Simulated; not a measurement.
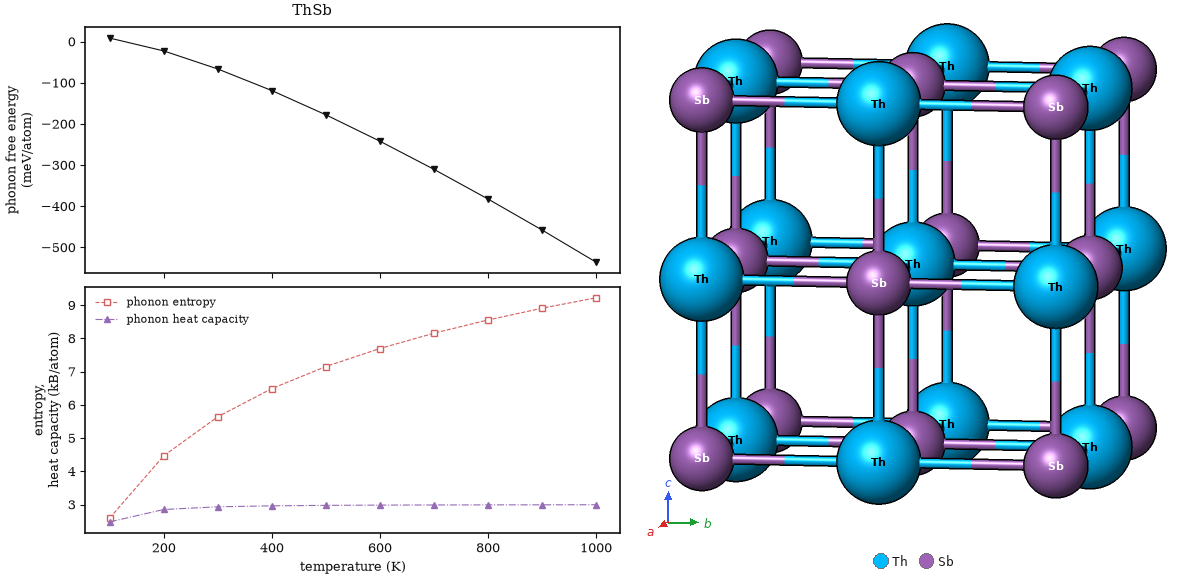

Calculation: plane-wave density functional theory, PAW datasets, Gaussian smearing 0.05 eV: harmonic lattice thermodynamics at fixed volume from displacements in the supercell given; kB is Boltzmann's constant. Level: r2SCAN, no spin polarisation.

```
            setting      value
            PAW set     soft_2
        wave cutoff     500 eV
k mesh of unit cell      8×8×8
          supercell  (2, 2, 2)
```

Cell as given: a = 4.508 Å, b = 4.508 Å, c = 4.508 Å, α = 60.00°, β = 60.00°, γ = 60.00°; 2 atoms.

**Figure.** Phonon free energy, phonon entropy and phonon heat capacity against temperature for ThSb, space group Fm-3m (No. 225) (cell built by us, not taken from a database). The conventional cell is drawn beside the plot.

The phonon free energy falls from 9 meV/atom at temperature 100 K to −536 meV/atom at 1000 K. The phonon entropy rises from 2.598 kB/atom at temperature 100 K to 9.224 kB/atom at 1000 K. The phonon heat capacity rises from 2.479 kB/atom at temperature 100 K to 2.994 kB/atom at 1000 K. The zero point phonon energy is 18.6 meV/atom.

Note: a metal or a gap under 0.1 eV, low and unstable modes depend on mesh and smearing.

The r2SCAN phonon run behind this took 2.6 min on 4 threads (processor not recorded). Launch command: `dft run input.yaml --threads 4 --pin off --max-ram 8192MiB --backend cpu --events-out ev --progress --plain --runs-dir out`. The program was a development build.
